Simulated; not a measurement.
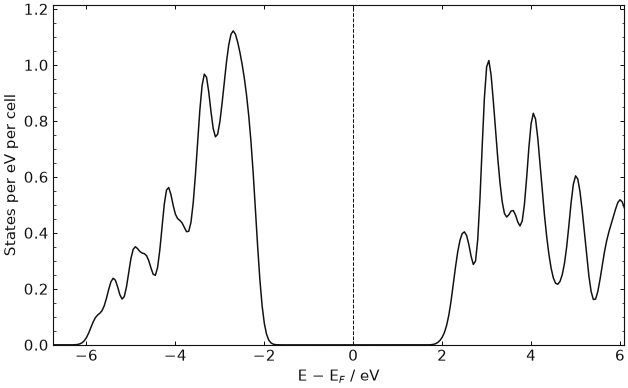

Density of states. Energies are counted from the Fermi level. The curve is built from the levels of the k mesh with Gaussians 0.3 eV wide, which also blur the band edges.

The input:

```
crystal:
  lattice:
    - [0.0, 2.1451220099, 2.0646799345]
    - [2.1451220099, 0.0, 2.0646799345]
    - [2.1451220099, 2.1451220099, 0.0]
  atoms:
    - { symbol: Li, position: [0.0, 0.0, 0.0] }
    - { symbol: H, position: [0.25, 0.25, 0.25] }
kpoints:
  mp_grid: { grid: [10, 10, 10] }
  band_path:
    path:
      - [0.0, 0.0, 0.0]
      - [-0.5, -0.5, 0.0]
      - [-0.375, -0.375, 0.25]
      - [-0.375, 0.0, 0.375]
      - [0.0, 0.0, 0.5]
      - [-0.5, -0.25, 0.25]
      - [-0.15, -0.075, 0.425]
    npoints: 1
hamiltonian:
  xc: pbe
scf:
  occupations: { method: fermi_dirac, width: 0.02 }
  n_extra_bands: 4
output:
  forces: true
  stress: true
  eigenvalues: true
```

> Metal or insulator, going by the density of states?

There is a gap; over the k points computed it is 4.19 eV (indirect; the smallest direct gap is 5.34 eV).

> How wide is the upper valence band?

The upper group of valence states starts about 3.9 eV under the valence-band top (which lies at −2.1 eV on this axis), with a gap beneath it; it holds about 2 electrons a cell.

Run time: the PBE single point behind this (2 atoms in its input) needed 0.67 s (wall time) on 4 threads (processor not recorded). The program was a development build.
